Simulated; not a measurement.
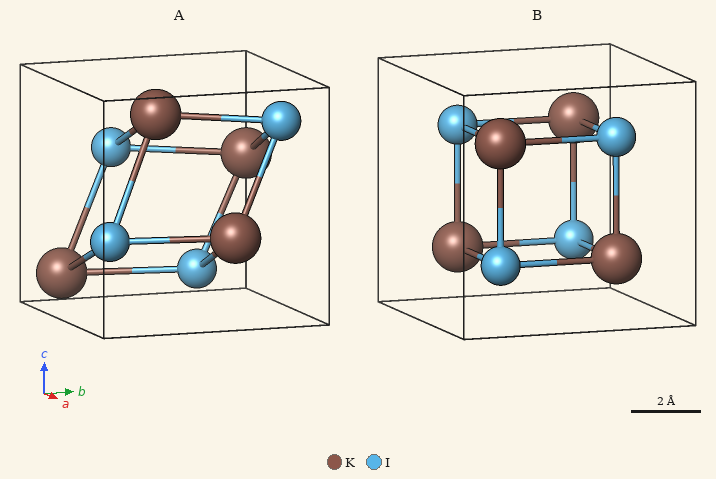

Two geometries of crystalline KI (built on the FeSi (B20)_198 type), drawn at one scale. One is the start of a relaxation, the other its converged end. Style: ball-and-stick. Shown: the cell of the calculation, slightly off an axis.

Level of theory: DFT PBE, scalar-relativistic, plane waves, PAW. (plane-wave cutoff 420 eV; k-point mesh 4 × 4 × 4; occupations gaussian; smearing width 0.02 eV; no spin polarisation; cell and atoms relaxed; force threshold 0.01 eV/Å; at most 80 steps)

**Which geometry has the lower energy?**

Structure B is the relaxed one. Case: FeSi (B20) type (P2_13, No. 198). Over 10 accepted moves (11 points after the start) the energy falls by 156 meV per atom. The largest force component goes from 0.15 to 0.0056 eV/Å. The pressure goes from −0.02 to 0.00 GPa. The SCF was repeated once at an unchanged geometry on a basis and grid sized afresh for the cell, which shifted the energy by 0.1 meV per atom at most. The largest moves relative to the cell, 1.44 Å, are those of K atoms. Largest moves by element: K 1.44 Å, I 1.18 Å. The drawn cell changes as follows: a = b = c 6.993 → 7.182 Å (+2.7 %); the volume changes by +8.3 %. Some distances before and after: I–K 3.506 → 6.228 Å, I–K 3.935 → 3.596 Å, I–K 3.659 → 3.586 Å. Near contacts open: I–K (3.51 → 6.23 Å). Bond angles that change, for instance: K–I–K 134.1° → 179.8°, I–K–I 134.1° → 179.8°, K–I–K 115.0° → 90.0°. The space group, which depends on the tolerance, stays P2_13 (No. 198).

The PBE cell relaxation behind this (8 atoms in its input) took 5.4 min (wall time) on one thread of Intel Xeon Platinum 8259CL (Skylake/Cascade Lake), with a peak memory of 0.66 GiB. Launch command: `dft run input.yaml --threads 1 --pin off --max-ram 2560MiB --backend cpu --events-out ev --progress --plain --runs-dir out`. The host was shared, and the program was a development build.
